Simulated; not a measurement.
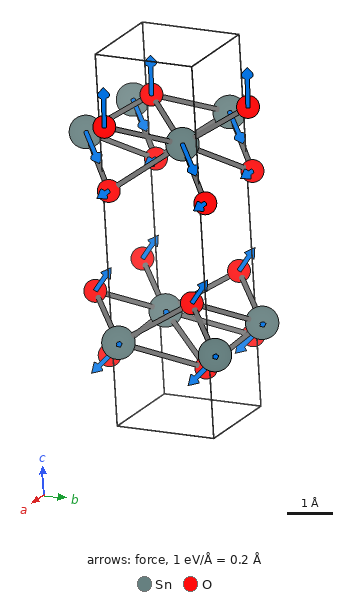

Starting geometry of a crystal of SnO2 (built on the TiS2-12 type type) with the computed forces as blue arrows. Style: ball-and-stick. Shown: the cell of the calculation, reduced to other axes, slightly off an axis. Lengths and directions refer to the drawn axes.

Case: shaken.

Method: DFT, PBEsol, plane waves, PAW. Settings: plane-wave cutoff 420 eV; k-point mesh 6 × 6 × 2; occupations fermi dirac; smearing width 0.05 eV; no spin polarisation; cell and atoms relaxed; force threshold 0.01 eV/Å; at most 120 steps.

Is this structure relaxed? If not, where do the atoms go?

It isn't relaxed: the largest force vector, on an O atom, is 6.09 eV/Å. The final displacements follow the starting forces only in part (cosine between the two patterns 0.68). After 5 accepted moves (7 points after the start) the energy has fallen by 344 meV per atom. The largest force component goes from 4.8 to 0.0011 eV/Å. The pressure goes from 9.22 to 0.01 GPa. The SCF was repeated twice at an unchanged geometry on a basis and grid sized afresh for the cell, which shifted the energy by 1.1 meV per atom at most. An O atom moves most relative to the cell: 0.43 Å along [3 −2 0]. By element the largest moves are O 0.43 Å, Sn 0.14 Å. The drawn cell changes as follows: a 3.222 → 3.211 Å (−0.3 %), b 3.249 → 3.212 Å (−1.1 %), c 8.974 → 9.018 Å (+0.5 %), α 80.0° → 79.8°, β 80.4° → 79.8°, γ 60.7° → 60.0°; the volume changes by −1.8 %. Near-neighbour distances that change, for instance: O–Sn 2.638 → 2.102 Å, O–Sn 2.458 → 2.102 Å, O–Sn 1.814 → 2.102 Å, O–Sn 1.964 → 2.102 Å. Among the angles between lasting bonds that change: O–Sn–O 164.0° → 180.0°, O–Sn–O 164.5° → 180.0°, O–Sn–O 114.8° → 99.6°. The space group (tolerance 0.01 Å) goes from P1 (No. 1) to R-3m (No. 166). Cost: 75 s on 2 threads of Intel(R) Xeon(R) Processor @ 2.50GHz (Skylake/Cascade Lake) (shared host), peak memory 0.42 GiB.
